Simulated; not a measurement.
## Run report: HfSi2O6, geometry relaxation (part 2 of 2)

HfSi2O6 (C2, 9 atoms in the cell); DFT PBE, scalar-relativistic, plane waves, PAW, no spin polarisation; cutoff 420 eV, 6×6×4 k-mesh, fixed occupations. The structure was made by a generator, so it may or may not be a known phase.

Geometry of the input (Å; fractional positions):
```
4.9545  -2.5073  -0.0012
4.9545  2.5073  -0.0012
-0.1717  0.0000  5.8816
Hf 0.5415  0.4585  0.0000
Si 0.9867  0.5194  0.6552
Si 0.4806  0.0133  0.3448
O  0.1552  0.3051  0.4317
O  0.4297  0.7913  0.2024
O  0.2087  0.5703  0.7976
O  0.6949  0.8448  0.5683
O  0.6291  0.1253  0.1825
O  0.8747  0.3709  0.8175
```

```
basis re-selected at this cell: Δ(F+E_penalty+E_count) = +8.147e-4 eV, ΔP = -0.009 GPa vs the last step (what re-selecting the basis moved, of the pressure what is left beyond the Pulay correction that the steps carried, after the strain that the cell walked since its last selection, with what the two solves' SCF thresholds leave and, on support functions, any second-order correction that the steps lacked; it is no measure of the basis error at this ecutwfc). This SCF's stress stands 8.42e-3 GPa from its target on what of the cell is left free (relax.cell.stress_tol is 1.00e-2 GPa) and its largest allowed force component is 8.35e-4 eV/Å (relax.f_tol is 1.00e-3 eV/Å): within both
SCF converged after 7 iterations
Free energy (F): -20409.211998 eV
Harris-Foulkes:  -20409.211998 eV  (|F-HF|=1.09e-11)
Internal energy: -20409.211998 eV  (E = F + TS)
E sigma→0 (E₀):  -20409.211998 eV
Fermi energy:    2.895946 eV
--- Per-component energies (eV) ---
  E_band       = -525.553173
  E_kinetic    = 1571.832751
  E_local      = -11424.538720  (includes V_loc(G=0)·N_el)
  E_nonlocal   = -906.516683
  E_hartree    = 4980.412329
  E_xc         = -854.148432
  E_vxc        = -925.736401  (∫ρ·V_xc dr)
  E_paw        = -8906.282488  (= ΣΔE_a)
  E_vpaw       = 1198.565946  (= ΣTr[D̂ρ^β])
  E_aug_tail   = 0.015288  (compensation charges beyond the density's cutoff)
  E_ewald      = -4869.986042
  E_smearing   = -0.000000  (= −TS)
  E_closure    = 0.000000  (closes the sum)
  Σ components = -20409.211998   (vs F -20409.211998, Δ=0.00e0)
--- Forces (eV/Å), atoms counted from 1 ---
  atom   1  Hf    -0.00000000    -0.00000597     0.00000000
  atom   2  Si     0.00032067     0.00003681    -0.00081050
  atom   3  Si    -0.00032067     0.00003681     0.00081050
  atom   4  O     -0.00019805    -0.00024127    -0.00024254
  atom   5  O      0.00068086     0.00076864     0.00062308
  atom   6  O     -0.00068086     0.00076864    -0.00062308
  atom   7  O      0.00019805    -0.00024127     0.00024254
  atom   8  O     -0.00083516    -0.00056124     0.00055958
  atom   9  O      0.00083516    -0.00056124    -0.00055958
  max |Σ_I F_I| component: 8.42e-8 eV/Å
--- Stress (GPa, compression-positive) ---
        0.001663       0.000000      -0.004820
        0.000000      -0.004486       0.000000
       -0.004815       0.000000      -0.006124
  P = ⅓ Tr σ = -0.0030 GPa (-0.030 kbar)
--- Band table (eV; the first three rows and the last of 47) ---
  k-point 0: bands = ["-56.9752", "-25.9182", "-25.8798", "-25.8532", "-15.8381", "-14.3458", "-14.1067", "-13.9656", "-13.4307", "-13.3740", "-6.8759", "-6.8575", "-6.8417", "-6.8390", "-6.8255", "-6.8094", "-6.8023", "-4.8990", "-2.3723", "-2.2948", "-1.4797", "-1.2587", "-0.5424", "0.2319", "0.4532", "0.5329", "0.9552", "1.1760", "1.3710", "1.5555", "1.9257", "2.1008", "2.3180", "2.6083", "2.6402", "7.9261", "9.2535", "9.3400", "9.8919", "10.3115", "10.3830", "12.3113", "12.6753", "12.8295"]
  k-point 1: bands = ["-56.9752", "-25.9182", "-25.8798", "-25.8532", "-15.8040", "-14.3799", "-14.3161", "-13.7516", "-13.4388", "-13.3653", "-6.8950", "-6.8536", "-6.8423", "-6.8385", "-6.8255", "-6.8073", "-6.8022", "-4.9221", "-2.3538", "-2.1452", "-1.5533", "-1.2039", "-0.6472", "0.3310", "0.4762", "0.5663", "0.8638", "1.0480", "1.4624", "1.5033", "1.5807", "2.1895", "2.3228", "2.6504", "2.8302", "8.3915", "9.2767", "9.3106", "9.9042", "10.3414", "10.3975", "11.3385", "12.5854", "13.0947"]
  k-point 2: bands = ["-56.9752", "-25.9182", "-25.8800", "-25.8532", "-15.7664", "-14.5016", "-14.3342", "-13.6450", "-13.4453", "-13.3577", "-6.9112", "-6.8523", "-6.8427", "-6.8383", "-6.8255", "-6.8057", "-6.8021", "-4.9440", "-2.3347", "-1.9146", "-1.7096", "-1.1197", "-0.7714", "0.3256", "0.5668", "0.7221", "0.8489", "0.9633", "1.0048", "1.5458", "1.6826", "2.0902", "2.2920", "2.8328", "2.8959", "9.0468", "9.2677", "9.7647", "9.8122", "10.0972", "10.2847", "10.4008", "12.5110", "13.1724"]
  k-point 46: bands = ["-56.9752", "-25.9193", "-25.8795", "-25.8552", "-15.7693", "-14.3476", "-14.1017", "-13.8028", "-13.6740", "-13.4024", "-6.8555", "-6.8519", "-6.8450", "-6.8403", "-6.8257", "-6.8144", "-6.8030", "-4.8851", "-2.3991", "-1.8343", "-1.7038", "-1.3919", "-1.0544", "0.5193", "0.7707", "0.8267", "0.9950", "1.3432", "1.3897", "1.4678", "1.6804", "2.0678", "2.1259", "2.4250", "2.5095", "9.0083", "9.5637", "9.6682", "9.8250", "10.2784", "10.8879", "11.8492", "11.9171", "11.9491"]
--- Relaxed structure (5 steps of the walk, 5 accepted, 1 SCFs on fresh bases) ---
  F+E_penalty+E_count = -20409.21199785 eV   max|allowed force component| = 8.352e-4 eV/Å   (the final SCF, on the basis selected at the relaxed cell)
  cell:  # Å, volume = 145.9071 Å³
    - [4.9544984344324865, -2.504734819172581, -0.002899131940094584]
    - [4.9544984344324865, 2.504734819172581, -0.002899131940094583]
    - [-0.1737344495788514, 6.043298680530139e-19, 5.878853032331428]
  atoms:
    - { symbol: Hf, position: [0.5420879197797455, 0.45791208022025465, 0.0] }
    - { symbol: Si, position: [0.9866079934386015, 0.5196004043657884, 0.6551453806949544] }
    - { symbol: Si, position: [0.48039959563421164, 0.013392006561398419, 0.3448546193050455] }
    - { symbol: O, position: [0.15421855380734953, 0.30609701678004153, 0.43084358151525176] }
    - { symbol: O, position: [0.429779929226843, 0.7909437678169394, 0.20268961558747595] }
    - { symbol: O, position: [0.20905623218306066, 0.5702200707731571, 0.7973103844125241] }
    - { symbol: O, position: [0.6939029832199586, 0.8457814461926509, 0.5691564184847483] }
    - { symbol: O, position: [0.6295860701101246, 0.12461754289989453, 0.18251779725972206] }
    - { symbol: O, position: [0.8753824571001055, 0.37041392988987537, 0.817482202740278] }
```

**Trajectory as extended XYZ (Å, eV, eV/Å), 6 frames, from step=1 to step=6**
```
9
Lattice="4.9545 -2.5073 -0.0012 4.9545 2.5073 -0.0012 -0.1717 0.0000 5.8816" Properties=species:S:1:pos:R:3:forces:R:3 step=1 energy=-20409.21209 pressure_GPa=0.00
Hf    4.9545   -0.2079   -0.0012    0.0000   0.0015   0.0000
Si    7.3497   -1.1718    3.8517    0.0011  -0.0077   0.0019
Si    2.3877   -1.1718    2.0275   -0.0011  -0.0077  -0.0019
O     2.2064    0.3760    2.5384   -0.0029   0.0049  -0.0058
O     6.0149    0.9068    1.1889    0.0012   0.0022   0.0036
O     3.7226    0.9068    4.6903   -0.0012   0.0022  -0.0036
O     7.5310    0.3760    3.3408    0.0029   0.0049   0.0058
O     3.7066   -1.2632    1.0727    0.0012  -0.0002  -0.0010
O     6.0309   -1.2632    4.8065   -0.0012  -0.0002   0.0010
9
Lattice="4.9545 -2.5071 -0.0016 4.9545 2.5071 -0.0016 -0.1722 0.0000 5.8816" Properties=species:S:1:pos:R:3:forces:R:3 step=2 energy=-20409.21213 pressure_GPa=0.00
Hf    4.9545   -0.2081   -0.0016    0.0000  -0.0001   0.0000
Si    7.3493   -1.1717    3.8510   -0.0003  -0.0067   0.0016
Si    2.3876   -1.1717    2.0273    0.0003  -0.0067  -0.0016
O     2.2060    0.3762    2.5380   -0.0026   0.0052  -0.0053
O     6.0147    0.9066    1.1885    0.0003   0.0015   0.0022
O     3.7221    0.9066    4.6899   -0.0003   0.0015  -0.0022
O     7.5308    0.3762    3.3404    0.0026   0.0052   0.0053
O     3.7065   -1.2632    1.0725    0.0003   0.0001  -0.0004
O     6.0304   -1.2632    4.8059   -0.0003   0.0001   0.0004
9
Lattice="4.9548 -2.5059 -0.0035 4.9548 2.5059 -0.0035 -0.1744 0.0000 5.8809" Properties=species:S:1:pos:R:3:forces:R:3 step=3 energy=-20409.21242 pressure_GPa=0.00
Hf    4.9548   -0.2098   -0.0035    0.0000   0.0020   0.0000
Si    7.3480   -1.1708    3.8476   -0.0011  -0.0016   0.0006
Si    2.3872   -1.1708    2.0263    0.0011  -0.0016  -0.0006
O     2.2046    0.3779    2.5347    0.0003   0.0029  -0.0030
O     6.0145    0.9056    1.1864   -0.0016  -0.0015  -0.0014
O     3.7208    0.9056    4.6875    0.0016  -0.0015   0.0014
O     7.5306    0.3779    3.3391   -0.0003   0.0029   0.0030
O     3.7061   -1.2633    1.0715   -0.0020  -0.0008   0.0012
O     6.0291   -1.2633    4.8024    0.0020  -0.0008  -0.0012
9
Lattice="4.9552 -2.5047 -0.0027 4.9552 2.5047 -0.0027 -0.1735 0.0000 5.8783" Properties=species:S:1:pos:R:3:forces:R:3 step=4 energy=-20409.21280 pressure_GPa=-0.01
Hf    4.9552   -0.2109   -0.0027    0.0000  -0.0011   0.0000
Si    7.3500   -1.1696    3.8470   -0.0006  -0.0013   0.0039
Si    2.3868   -1.1696    2.0259    0.0006  -0.0013  -0.0039
O     2.2066    0.3808    2.5309   -0.0018   0.0010   0.0019
O     6.0137    0.9044    1.1884   -0.0012   0.0009   0.0009
O     3.7231    0.9044    4.6845    0.0012   0.0009  -0.0009
O     7.5302    0.3808    3.3420    0.0018   0.0010  -0.0019
O     3.7051   -1.2649    1.0704    0.0013  -0.0001   0.0018
O     6.0317   -1.2649    4.8025   -0.0013  -0.0001  -0.0018
9
Lattice="4.9545 -2.5047 -0.0029 4.9545 2.5047 -0.0029 -0.1737 0.0000 5.8789" Properties=species:S:1:pos:R:3:forces:R:3 step=5 energy=-20409.21281 pressure_GPa=0.01
Hf    4.9545   -0.2108   -0.0029    0.0000  -0.0001   0.0000
Si    7.3487   -1.1697    3.8471    0.0003   0.0000  -0.0008
Si    2.3866   -1.1697    2.0259   -0.0003   0.0000   0.0008
O     2.2058    0.3804    2.5315   -0.0002  -0.0002  -0.0002
O     6.0129    0.9046    1.1880    0.0007   0.0008   0.0007
O     3.7224    0.9046    4.6850   -0.0007   0.0008  -0.0007
O     7.5295    0.3804    3.3415    0.0002  -0.0002   0.0002
O     3.7050   -1.2648    1.0708   -0.0008  -0.0006   0.0006
O     6.0303   -1.2648    4.8022    0.0008  -0.0006  -0.0006
9
Lattice="4.9545 -2.5047 -0.0029 4.9545 2.5047 -0.0029 -0.1737 0.0000 5.8789" Properties=species:S:1:pos:R:3:forces:R:3 step=6 energy=-20409.21200 pressure_GPa=-0.00
Hf    4.9545   -0.2108   -0.0029    0.0000   0.0000   0.0000
Si    7.3487   -1.1697    3.8471    0.0003   0.0000  -0.0008
Si    2.3866   -1.1697    2.0259   -0.0003   0.0000   0.0008
O     2.2058    0.3804    2.5315   -0.0002  -0.0002  -0.0002
O     6.0129    0.9046    1.1880    0.0007   0.0008   0.0006
O     3.7224    0.9046    4.6850   -0.0007   0.0008  -0.0006
O     7.5295    0.3804    3.3415    0.0002  -0.0002   0.0002
O     3.7050   -1.2648    1.0708   -0.0008  -0.0006   0.0006
O     6.0303   -1.2648    4.8022    0.0008  -0.0006  -0.0006
```

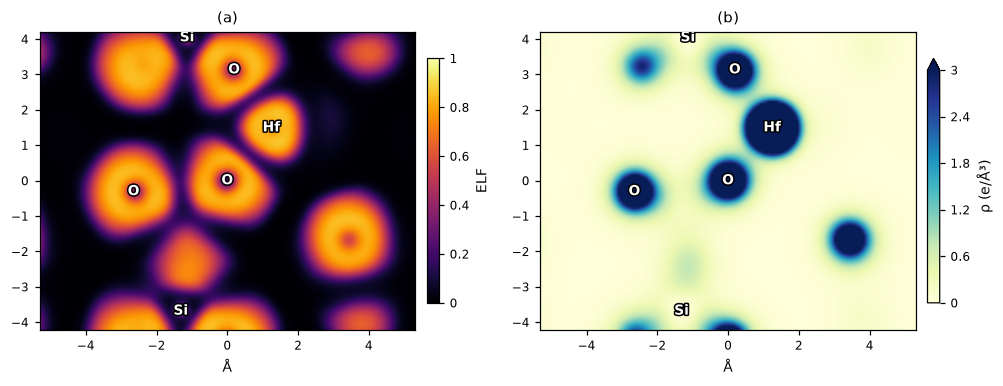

Figure 1. (a) ELF; (b) valence electron density on the (011) plane of the conventional cell. Atoms in the plane: Hf, Si and O. Hf–O (1.94 Å): ρ is about 1.1 e/Å³ halfway; the ELF peaks at about 0.80 in the valence shell of O, 0.6 Å from its nucleus, and drops to about 0.20 between the two atoms. Away from the nuclei the density in this plane falls to 0.003 e/Å³ at its lowest. The strong features right at Hf lie inside the PAW spheres (semicore, d or f shells) and say nothing about bonding. The fields are those of the smooth PAW valence density.

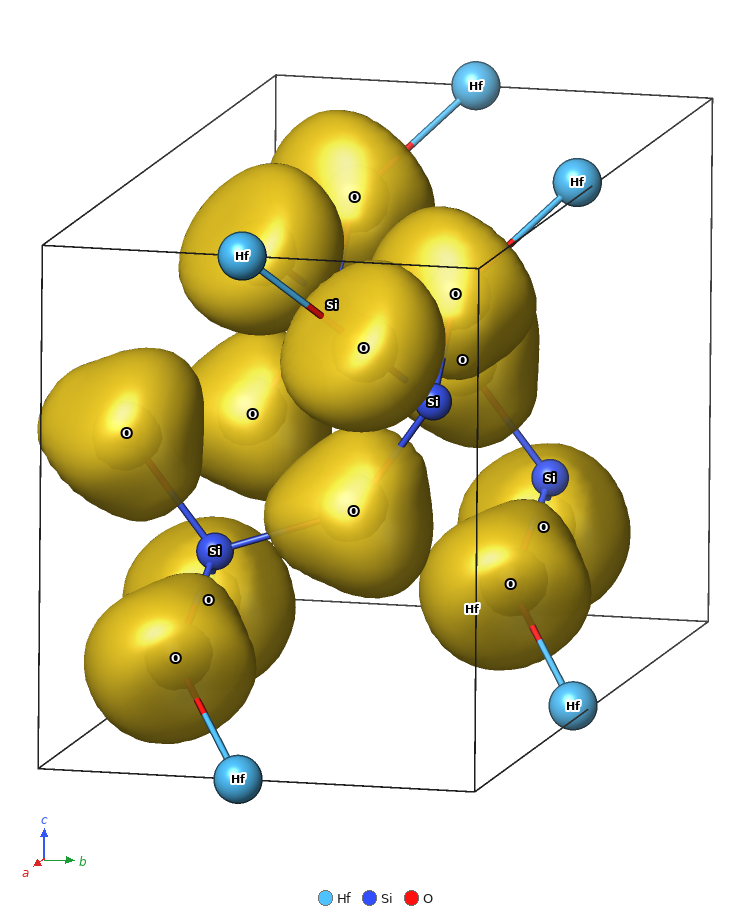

Figure 2. Isosurface of the electron localisation function at 0.7 (yellow), seen slightly off an axis. Only the valence region is drawn (cores and ρ < 0.01 e/Å³ removed). Sticks mark near contacts. The outline is the cell set on symmetry axes. Values along some short contacts: Si–O (1.63 Å): the ELF peaks at about 0.85 between the atoms (a shared but strongly polarised pair). Hf–O (1.94 Å): the ELF peaks at about 0.80 in the valence shell of O, 0.6 Å from its nucleus, and drops to about 0.20 between the two atoms.

**Key numbers**

| quantity | value |
| --- | --- |
| outcome | converged |
| space group (tolerance 0.01 Å) | C2 (5) |
| electrons treated | 70 |
| free energy | −20409.2120 eV |
| Fermi energy | 2.896 eV |
| gap on the k-point mesh | 5.03 eV |
| pressure | 0.00 GPa |
| final volume | 145.91 Å³ |
| largest force (length of the vector) at the end | 0.001 eV/Å |
| final cell | a = 5.552 Å, b = 5.552 Å, c = 5.881 Å, α = 91.54°, β = 91.54°, γ = 53.64° |
| hardware | 1 thread of Intel Xeon @ 2.50GHz (Skylake/Cascade Lake), 189 GiB of memory available, shared host |
| wall time | 5.9 min |
| peak memory | 0.55 GiB |

Spin–orbit coupling is left out, which matters for Hf.
